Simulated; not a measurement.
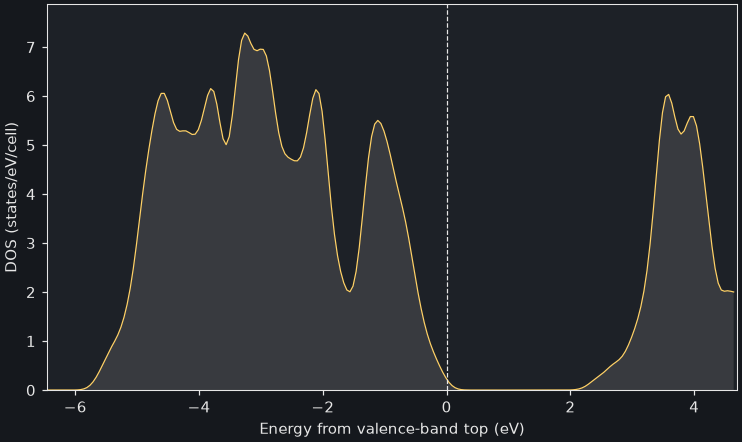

Density of states. Energies are counted from the top of the valence band. The curve is built from the levels of the k mesh with Gaussians 0.3 eV wide, which also blur the band edges.

This input was run:

```
crystal:
  lattice:
    - [-2.812658164, 2.5456485576, 2.5457262849]
    - [2.812658164, -2.5456485576, 2.5457262849]
    - [2.812658164, 2.5456485576, -2.5457262849]
  atoms:
    - { symbol: Zr, position: [0.0, 0.5, 0.5] }
    - { symbol: Ti, position: [0.0, 0.0, 0.0] }
    - { symbol: O, position: [0.6254501424, 0.594832747, 0.5948094496] }
    - { symbol: O, position: [0.3745498576, 0.9693593072, 0.9693826046] }
    - { symbol: O, position: [0.9999767027, 0.405167253, 0.0306173954] }
    - { symbol: O, position: [2.32973e-05, 0.0306406928, 0.4051905504] }
kpoints:
  mp_grid: { grid: [8, 8, 8] }
  band_path:
    path:
      - [0.0, 0.0, 0.0]
      - [-7.6332e-06, -0.5, 0.5]
      - [-0.2500076332, -0.25, 0.75]
      - [-0.5000038166, -3.8166e-06, 0.5000038166]
      - [-0.5, 0.5, 0.5]
      - [-0.5452071493, 0.4547928507, 0.5452071493]
      - [-0.454800484, -0.454800484, 0.454800484]
      - [-0.409594715, -0.5000062529, 0.5000062529]
      - [-0.5000013803, 0.4095870818, 0.5904129182]
    npoints: 1
hamiltonian:
  xc: r2scan
  dispersion: rvv10
scf:
  occupations: { method: fermi_dirac, width: 0.03 }
  n_extra_bands: 5
output:
  forces: true
  stress: true
  eigenvalues: true
```

Run as:
```bash
dft run input.yaml --threads 2 --pin off --max-ram 2211MiB --backend cpu --events-out ev --progress --plain --runs-dir out
```

Question: Metal or insulator, going by the density of states?

Answer: There is a gap; over the k points computed it is 2.26 eV (indirect; the smallest direct gap is 3.47 eV).

Question: How wide is the upper valence band?

Answer: The upper group of valence states starts about 5.7 eV under the valence-band top, with a gap beneath it; it holds about 24 electrons a cell.

Timing: the r2SCAN+rVV10 single point behind this (6 atoms in its input) took 36 s of wall time on 2 threads of Arm Neoverse V2, with a peak memory of 0.72 GiB. The host was shared, and the program was a development build.
